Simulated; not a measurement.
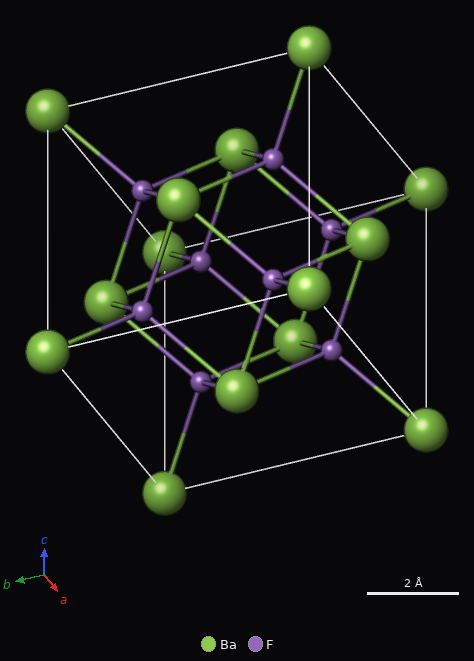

Lattice vibrations of a crystal of BaF2 (a generated structure) at a fixed volume, space group Fm-3m (No. 225), at the zone centre. The picture is a ball-and-stick view of the conventional cell (4 times the calculation's cell), seen from a free direction. Lengths and directions refer to the drawn axes.

These are results of DFT PBE, scalar-relativistic, plane waves, PAW, not measurements.

The input:
```yaml
crystal:
  lattice:
    - [0.0, 3.1821, 3.1821]
    - [3.1821, 0.0, 3.1821]
    - [3.1821, 3.1821, 0.0]
  atoms:
    - { symbol: Ba, position: [0.0, 0.0, 0.0] }
    - { symbol: F, position: [0.25, 0.25, 0.25] }
    - { symbol: F, position: [0.75, 0.75, 0.75] }
basis:
  ecutwfc: 420
kpoints:
  mp_grid: { grid: [6, 6, 6] }
hamiltonian:
  xc: pbe
scf:
  occupations: { method: fixed }
output:
  eigenvalues: true
phonons:
  method: dfpt
  dielectric: true
  rigid_motions: translations
  eigenvectors: true
```

Command:
```bash
dft run input.yaml --threads 1 --pin off --max-ram 1228MiB --backend cpu --events-out ev --progress --plain --runs-dir out
```

Frequencies are those without the non-analytic (LO–TO) term.

Q: Which optical modes does it have, at what frequencies, and is it stable there?

A: The calculation's cell holds 3 atoms, so there are 6 optical modes, in 2 levels. The optical modes span T₁u + T₂g. No level is unstable.

```csv
level,symmetry,frequency (cm⁻¹),activity
1,T₁u,136,infrared-active
2,T₂g,209,Raman-active
```

The modes drawn as arrows (one member of each degenerate set):

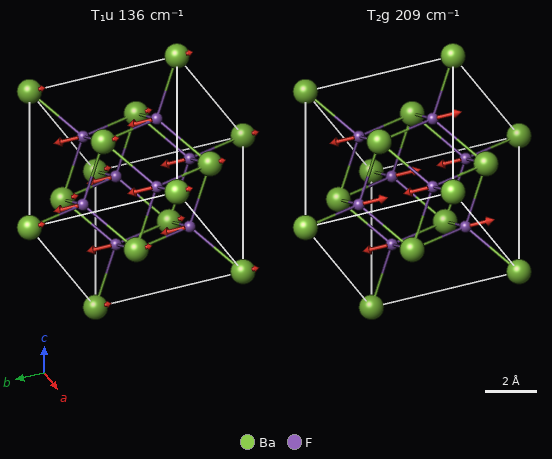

The PBE phonon run behind this took 13 s of wall time on one thread (processor not recorded). The program was a development build.
